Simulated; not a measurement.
## AlN: band-structure calculation

The run: band-structure calculation of AlN (2 atoms in the cell). Method and program: DFT, PBE, plane waves, PAW, no spin polarisation.

The structure was built on a prototype by a generator. The geometry comes from this level: r2SCAN (a point of a series of strains). It belongs to a series of runs on one base structure; here: uniaxial_x strain -0.5%. Figures and captions count atoms from 1; the log counts them from 0 in places.

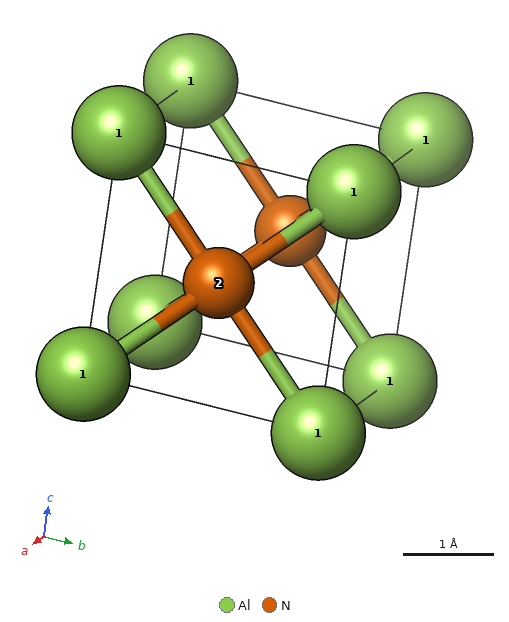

*The structure (ball-and-stick view of the reduced cell, seen slightly off an axis; atoms are numbered from 1 in the order of the input).*

Near neighbours in the crystal (not all of them lie inside the picture): Al has 6 N at 2.01 to 2.02 Å; N has 6 Al at 2.01 to 2.02 Å.

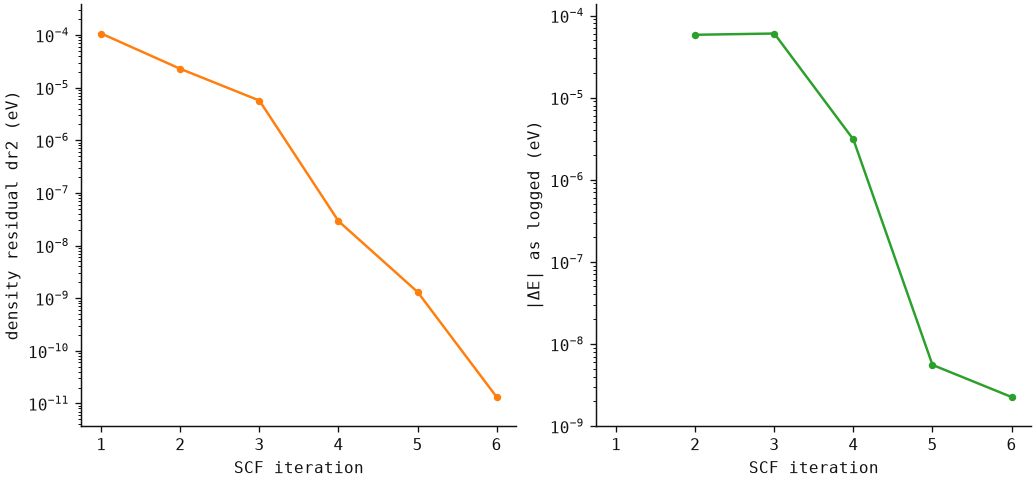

*Convergence of the self-consistent field: density residual dr2 and size of the energy change against the SCF iteration.*

The residual falls at every step.

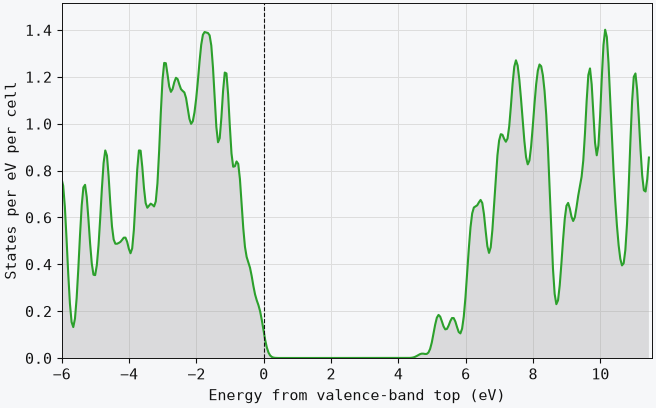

*Density of states (the curve is built from the levels of the k mesh with Gaussians 0.3 eV wide, which also blur the band edges), with energies from the valence-band top.*

There is a gap of 4.67 eV on the k-point mesh. Small ripples come from the finite k-point mesh.

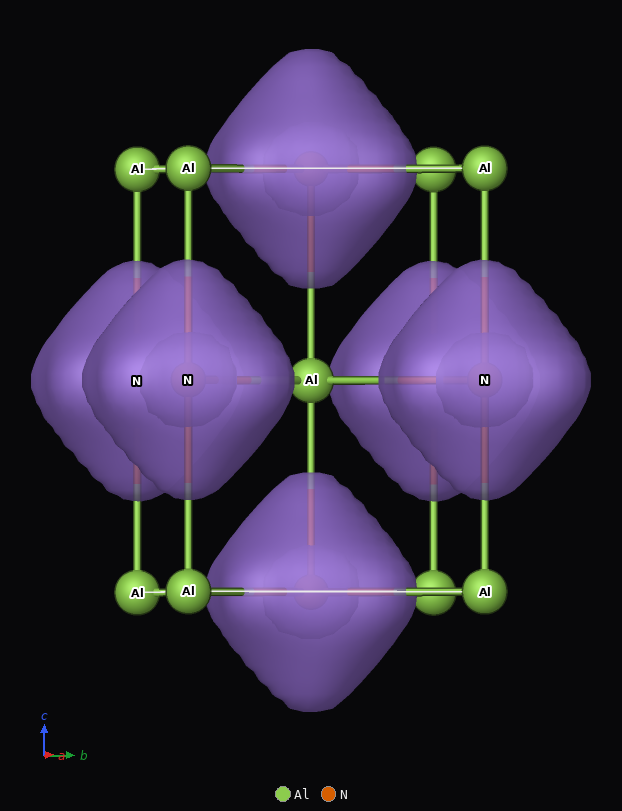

*Isosurface of the electron localisation function at 0.7 (purple), seen at an oblique angle. Core shells and regions of very low density are left out. Sticks mark near contacts. The outline is the cell set on symmetry axes.*

Values along some short contacts: Al–N (2.01 Å): the ELF is about 0.80 at the midpoint. The plotted fields are those of the smooth pseudo-waves, so they aren't physical inside the PAW spheres.

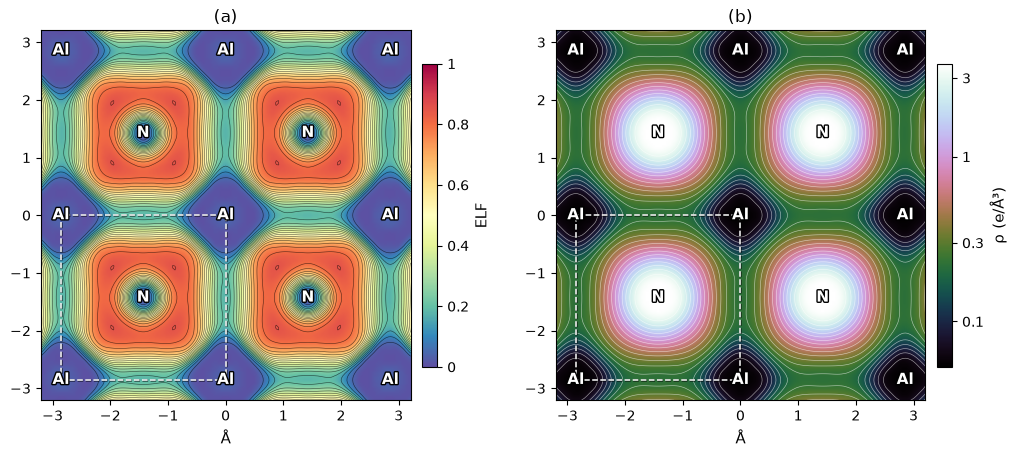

*(a) electron localisation function; (b) valence pseudo-density on the (001) plane of the conventional cell.*

Al–N (2.02 Å): the density is about 0.53 e/Å³ at the midpoint; the ELF is about 0.80 at the midpoint. Away from the nuclei the density in this plane falls to 0.21 e/Å³ at its lowest.

The input and output of the run follow.

**Input**
```yaml
crystal:
  lattice:
    - [0.0, 2.0188684454, 2.0188684454]
    - [2.0087741032, 0.0, 2.0188684454]
    - [2.0087741032, 2.0188684454, 0.0]
  atoms:
    - { symbol: Al, position: [0.0, 0.0, 0.0] }
    - { symbol: "N", position: [0.5, 0.5, 0.5] }
kpoints:
  mp_grid: { grid: [10, 10, 10] }
  band_path:
    path:
      - [0.0, 0.0, 0.0]
      - [0.5, 0.0, 0.5]
      - [0.625, 0.25, 0.625]
      - [0.375, 0.375, 0.75]
      - [0.5, 0.5, 0.5]
      - [0.5, 0.25, 0.75]
      - [0.0, 0.5, 0.5]
    npoints: 1
hamiltonian:
  xc: pbe
scf:
  occupations: { method: fermi_dirac, width: 0.02 }
  n_extra_bands: 4
output:
  forces: true
  stress: true
  eigenvalues: true
  write_density: true
  write_potential: true
  elf: true
  volumetric_format: npy
```

Launched with:
```bash
dft run input.yaml --threads 4 --pin off --max-ram 4608MiB --backend cpu --events-out ev --progress --plain --runs-dir out
```

**Log**
```
scf.n_extra_bands = 4 over 4 filled bands (N_el = 8.0): the run solves 8 bands
Engine: dft, aarch64-unknown-linux-gnu
Pseudopotentials: kind: paw
Pseudopotential: Al, paw, valence charge 3, recommended cutoff 420 eV (normal), Al.paw
Pseudopotential: N, paw, valence charge 5, recommended cutoff 420 eV (normal), N.paw
Functional definition: PBE
  parameter kappa = 0.804
  parameter beta = 0.06672455060314922
  exchange = pbe_x(kappa = kappa, mu = beta*pi^2/3)
  correlation = pbe_c(beta = beta)
Crystal: 2 atoms, lattice volume = 16.375 Å³
Basis set: ecut = 420 eV, 331 PW (Γ), exchange–correlation on 40×40×40 points (8 copies of the dense FFT grid, shifted against one another)
Bands: 8, of which v1, the nominal top of the filled ones, is band 4 counted from 1 (3 counted from 0)
Symmetry: 16 space group operations
Space group: I4/mmm (ITA 139), of the structure as read, at distance tolerance 2.5e-5 Å
k-points: 102 of 1000
Non-local potential: Al, projectors of the file, l = 0: 2, l = 1: 2, l = 2: 1
Non-local potential: N, projectors of the file, l = 0: 2, l = 1: 2, l = 2: 1
PAW form: soft (Blöchl's): semilocal exchange-correlation on the pseudo side does not see the compensation charge
PAW one-centre angular grid: Al, 110 points (default); XC on 64 Gauss nodes
PAW one-centre angular grid: N, 110 points (default); XC on 64 Gauss nodes
Initial density: superposition of atomic densities (neutral atoms: chi_scale 0, normalization atom), corrected by the library's trained network
Initial wavefunctions: pseudopotential atomic-orbital guess
Functional: x = pbe(κ = 0.804, μ = 0.2195149727645171), c = pbe(β = 0.06672455060314922)
SCF iter   1: F=—  HF=-923.904737 eV  |F-HF|=—  |Δ(HF+E_count)|=         —  Δρ=1.35e-3  dr2=1.07e-4  ethr=1.77e-3  ⟨swp⟩=4.7  Hψ=5659  notcnv=0
preconditioner: auto → none  [insulator: Δε(μ)=4.669 eV  Ē_g=16.933 eV  σ=0.020 eV  W_gap=1.00  n_scr=0 (ndim 8)  ℏωp=26.0 eV  f_vac=0.000  D(μ)=0.00/eV (n_scr^D=0)  ε∞_Penn≈3.3]
SCF iter   2: F=—  HF=-923.904795 eV  |F-HF|=—  |Δ(HF+E_count)|=   5.83e-5  Δρ=7.16e-4  dr2=2.28e-5  ethr=1.34e-6  ⟨swp⟩=2.0  Hψ=2228  notcnv=0
SCF iter   3: F=—  HF=-923.904856 eV  |F-HF|=—  |Δ(HF+E_count)|=   6.04e-5  Δρ=2.39e-4  dr2=5.69e-6  ethr=2.85e-7  ⟨swp⟩=2.6  Hψ=1217  notcnv=0
iter 4 did not close the SCF: its close was put off for the readings that it lacked (scf_convergence_deferred on its scf_iter line)
SCF iter   4: F=-923.904859 eV  HF=-923.904859 eV  |F-HF|=3.53e-9  |Δ(HF+E_count)|=   3.09e-6  Δρ=1.90e-5  dr2=2.91e-8  ethr=7.11e-8  ⟨swp⟩=2.2  Hψ=1169  notcnv=0
iter 5 did not close the SCF: its close was put off for the readings that it lacked (scf_convergence_deferred on its scf_iter line)
SCF iter   5: F=-923.904859 eV  HF=-923.904859 eV  |F-HF|=2.02e-9  |Δ(HF+E_count)|=   5.54e-9  Δρ=5.23e-6  dr2=1.31e-9  ethr=3.63e-10  ⟨swp⟩=2.6  Hψ=1213  notcnv=0
SCF iter   6: F=-923.904859 eV  HF=-923.904859 eV  |F-HF|=8.87e-12  |Δ(HF+E_count)|=   2.25e-9  Δρ=4.19e-7  dr2=1.32e-11  ethr=1.64e-11  ⟨swp⟩=4.1  Hψ=3652  notcnv=0
SCF 1 converged in 6 iterations: F = -923.904859 eV  dr2 = 1.32e-11
  greatest PAW one-centre occupation: 0.786 electrons in one spin orbital (limit 2), on the N atom at site 1 (counted from 0), in its partial waves of l = 0
NSCF: frozen V_eff on 7 k-points
SCF converged after 6 iterations
Free energy (F): -923.904859 eV
Harris-Foulkes:  -923.904859 eV  (|F-HF|=8.87e-12)
Internal energy: -923.904859 eV  (E = F + TS)
E sigma→0 (E₀):  -923.904859 eV
Fermi energy:    13.715105 eV
--- Per-component energies (eV) ---
  E_band       = 39.650634
  E_kinetic    = 163.503545
  E_local      = -168.307931  (includes V_loc(G=0)·N_el)
  E_nonlocal   = 54.333640
  E_hartree    = 61.644844
  E_xc         = -103.348550
  E_vxc        = -110.118115  (∫ρ·V_xc dr)
  E_paw        = -594.912353  (= ΣΔE_a)
  E_vpaw       = -23.050324  (= ΣTr[D̂ρ^β])
  E_aug_tail   = 0.000097  (compensation charges beyond the density's cutoff)
  E_ewald      = -336.818150
  E_smearing   = -0.000000  (= −TS)
  E_closure    = 0.000000  (closes the sum)
  Σ components = -923.904859   (vs F -923.904859, Δ=0.00e0)
--- Forces (eV/Å), atoms counted from 1 ---
  atom   1  Al     0.00000000    -0.00000000    -0.00000000
  atom   2  N      0.00000000    -0.00000000    -0.00000000
  max |Σ_I F_I| component: 6.36e-30 eV/Å
--- Stress (GPa, compression-positive) ---
        8.867589       0.000000       0.000000
        0.000000       7.323394       0.000000
        0.000000       0.000000       7.323394
  P = ⅓ Tr σ = 7.8381 GPa (78.381 kbar)
--- Band table (eV; the first three rows and the last of 102) ---
  k-point 0: bands = ["-6.2600", "11.3354", "11.3717", "11.3717", "17.1579", "23.4760", "23.4760", "23.5433"]
  k-point 1: bands = ["-6.0533", "10.3406", "11.2258", "11.2441", "17.7794", "22.6196", "23.7805", "23.8291"]
  k-point 2: bands = ["-5.4521", "8.1877", "10.9290", "10.9350", "18.3983", "22.1719", "23.9882", "24.0790"]
  k-point 101: bands = ["-1.8480", "5.0278", "6.3162", "7.4915", "19.0938", "20.7000", "23.4122", "24.4198"]
```

**File bands.tsv**
```
# k_distance	band_0	band_1	band_2	band_3	band_4	band_5	band_6	band_7
# fermi_ev = 13.715105
# lock_threshold_ev = 1e-6
# [0, 0, 0] at k_distance = 0.000000
# [0.5, 0, 0.5] at k_distance = 1.556116
# [0.625, 0.25, 0.625] at k_distance = 2.107670
# [0.375, 0.375, 0.75] at k_distance = 3.063787
# [0.5, 0.5, 0.5] at k_distance = 4.017509
# [0.5, 0.25, 0.75] at k_distance = 5.117849
# [0, 0.5, 0.5] at k_distance = 6.859391
# levels_relative_to = fermi_ev
# free_energy_ev = -923.904859
# largest_residual_norms_ev = 2.928e-4 6.420e-4 6.635e-4 6.747e-4 3.047e-4 9.652e-4 7.064e-4 9.000e-4
0.000000	-19.975067	-2.379697	-2.343430	-2.343430	3.442751	9.760927	9.760927	9.828196
1.556116	-15.713131	-9.793432	-5.192699	-5.128356	2.378558	2.934574	11.793196	14.983723
2.107670	-15.684263	-8.928576	-7.847104	-4.661160	3.595189	6.972533	10.510375	12.474314
3.063787	-15.684263	-8.928576	-7.847104	-4.661160	3.595189	6.972533	10.510375	12.474314
4.017509	-16.684588	-10.710021	-3.464902	-3.445270	3.844644	8.690320	8.806542	11.084304
5.117849	-15.546602	-8.091373	-8.091373	-6.317132	5.879518	8.432433	8.432433	10.116398
6.859391	-15.671157	-9.770461	-5.197790	-5.197790	2.331208	2.885813	11.857802	15.014104
```

**File rho_z.tsv**
```
# z_ang	rho[e/angstrom^3]
# format = dft-planar-average/11
# lattice	0.000000000	2.018868445	2.018868445
# lattice	2.008774103	0.000000000	2.018868445
# lattice	2.008774103	2.018868445	0.000000000
# sites	2
# site	13	0.000000000	0.000000000	0.000000000
# site	7	2.008774103	2.018868445	2.018868445
0.000000	1.990760e-1
0.142399	2.084273e-1
0.284798	2.368137e-1
0.427197	2.853593e-1
0.569596	3.553211e-1
0.711996	4.473324e-1
0.854395	5.582674e-1
0.996794	6.736795e-1
1.139193	7.694349e-1
1.281592	8.279731e-1
1.423991	8.467930e-1
1.566390	8.279731e-1
1.708789	7.694349e-1
1.851188	6.736795e-1
1.993588	5.582674e-1
2.135987	4.473324e-1
2.278386	3.553211e-1
2.420785	2.853593e-1
2.563184	2.368137e-1
2.705583	2.084273e-1
```

**File v_z.tsv**
```
# z_ang	v_es[eV]	v_tot[eV]
# format = dft-planar-average/11
# xc	pbe
# density_cutoff_ev	1680
# datasets	Al=:simpson_from_first_knot:soft	N=:simpson_from_first_knot:soft
# lattice	0.000000000	2.018868445	2.018868445
# lattice	2.008774103	0.000000000	2.018868445
# lattice	2.008774103	2.018868445	0.000000000
# sites	2
# site	13	0.000000000	0.000000000	0.000000000
# site	7	2.008774103	2.018868445	2.018868445
0.000000	5.153232e0	-6.133827e0
0.142399	5.171719e0	-6.140191e0
0.284798	5.211220e0	-6.170469e0
0.427197	5.304295e0	-6.172652e0
0.569596	5.288963e0	-6.310907e0
0.711996	4.947464e0	-6.881897e0
0.854395	4.366184e0	-7.855955e0
0.996794	3.669232e0	-8.997915e0
1.139193	2.938566e0	-1.006260e1
1.281592	2.334973e0	-1.085166e1
1.423991	2.093658e0	-1.115354e1
1.566390	2.334973e0	-1.085166e1
1.708789	2.938566e0	-1.006260e1
1.851188	3.669232e0	-8.997915e0
1.993588	4.366184e0	-7.855955e0
2.135987	4.947464e0	-6.881897e0
2.278386	5.288963e0	-6.310907e0
2.420785	5.304295e0	-6.172652e0
2.563184	5.211220e0	-6.170469e0
2.705583	5.171719e0	-6.140191e0
```

**Summary**

```tsv
quantity	value
outcome	converged
space group (tolerance 0.01 Å)	I4/mmm (139)
electrons treated	8
free energy	−923.9049 eV
Fermi energy	13.715 eV
gap on the k-point mesh	4.67 eV
pressure	7.84 GPa
largest force (length of the vector)	under 0.001 eV/Å
hardware	4 threads of Arm Neoverse V1, 24 GiB of memory available, shared host
wall time	0.62 s (CPU time 1.7 s)
peak memory	0.26 GiB
```

**Notes**

The cell is under a pressure of 7.8 GPa at this level, so it is not at its volume of zero pressure.
